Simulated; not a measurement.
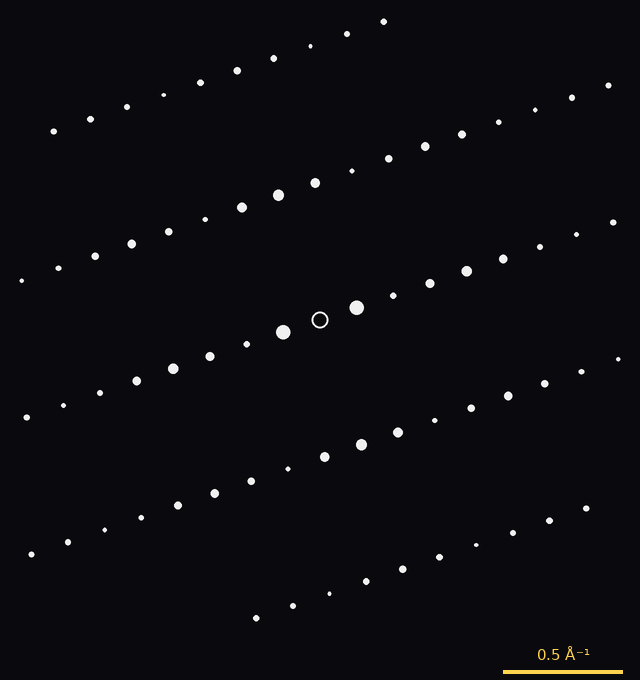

Simulated selected-area electron diffraction pattern (120 kV, kinematic approximation, thin crystal, B = 0.5 Å² for all atoms).

It belongs to As, space group R-3m (No. 166), a = 3.607 Å, c = 18.402 Å (hexagonal axes). Structure: the end point of a relaxation with the program, DFT PBE, scalar-relativistic, plane waves, PAW; the starting structure was generated, so it need not be a known form of this composition.

```
atom  site  symmetry       x       y       z
  As    6c        3m  0.0000  0.0000  0.1289
```

> Which low-index zone axis gives this pattern?

The spots form a rectangular net whose two shortest vectors correspond to d = 6.13 Å and 1.80 Å, 90.0° apart. They index as 0 0 3 and 1 -2 0, so the zone axis is [210] (or an equivalent direction of <210>).

> Which reflections of this zone are missing, and why?

The lattice centring (R) removes all reflections that break −h + k + l = 3n.

> List the strongest reflections.

Strongest reflections with d > 0.80 Å, one of each family (|F|² from tabulated Gaussian fits of the electron scattering factors, times a small damping for the curvature of the Ewald sphere):

```
   hkl  d (Å)  I (strongest = 100)
 0 0 3  6.134                  100
1 -2 0  1.804                   35
0 0 12  1.534                   22
1 -2 3  1.730                   18
 0 0 9  2.045                   13
0 0 15  1.227                   11
```

Timing: the PBE cell relaxation behind this (2 atoms in its input) took 27 s of wall time on one thread (processor not recorded). The program was a development build.
